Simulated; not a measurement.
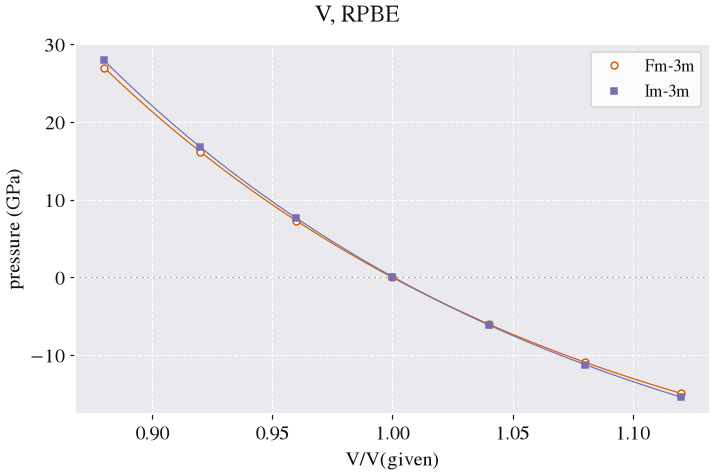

Plotted: pressure against V/V(given), with one curve for each structure, for V.

Calculation: plane-wave DFT, scalar-relativistic PAW made under PBE with cores redone for the functional, no dispersion; the given relaxed cell is scaled uniformly, energy at zero smearing counts from the unscaled cell, pressure at the given Fermi-Dirac smearing is positive in compression. Level: RPBE, no spin polarisation.

wave cutoff 420 eV; smearing width 0.1 eV.

Settings that differ: Fm-3m: k mesh 23×23×23; Im-3m: k mesh 24×24×24; V(given) differs: Fm-3m 14.26 Å³/atom, Im-3m 13.81 Å³/atom.

Question: Order the curves by fitted bulk modulus, smallest first.

Answer: Fm-3m 167, Im-3m 172 GPa.

Question: For Fm-3m: read off the course of the pressure.

Answer: It falls from 26.98 GPa at V/V(given) 0.88 to −14.94 GPa at 1.12, and changes sign near 1.00.

Question: For Im-3m: what does the pressure do across the range?

Answer: It falls from 27.90 GPa at V/V(given) 0.88 to −15.42 GPa at 1.12, and changes sign near 1.00.

Run times: 14 timed runs behind this (RPBE equation of state) needed 1.7 to 2.6 s of wall time each (median 1.9 s), on 2 to 4 threads (processor not recorded). The program was a development build.
